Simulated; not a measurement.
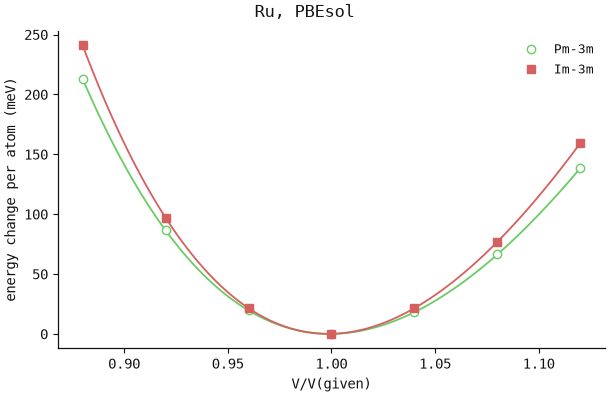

Method: plane-wave DFT, scalar-relativistic PAW made under PBE with cores redone for the functional, no dispersion; the given relaxed cell is scaled uniformly, energy at zero smearing counts from the unscaled cell, pressure at the given Fermi-Dirac smearing is positive in compression. Level: PBEsol, no spin polarisation.

```
       setting   value
   wave cutoff  420 eV
smearing width  0.1 eV
```

**Figure.** Energy change per atom against V/V(given), with one curve for each structure, for Ru. Each energy curve has its own zero, so the curves don't rank the structures.

Settings that differ: Pm-3m: k mesh 14×14×14; Im-3m: k mesh 16×16×16; V(given) differs: Pm-3m 15.27 Å³/atom, Im-3m 13.77 Å³/atom.

The fitted equilibrium volumes, smallest first, are Im-3m 13.74, Pm-3m 15.26 Å³/atom. The fitted bulk moduli, smallest first, are Pm-3m 247, Im-3m 313 GPa.

Time and hardware: 14 timed runs behind this (PBEsol equation of state) took 0.63 to 1.3 s of wall time each (median 0.95 s), on 2 threads of Arm Neoverse V1 or Intel Xeon 6975P-C (Granite Rapids). The hosts were shared, and the program was a development build.
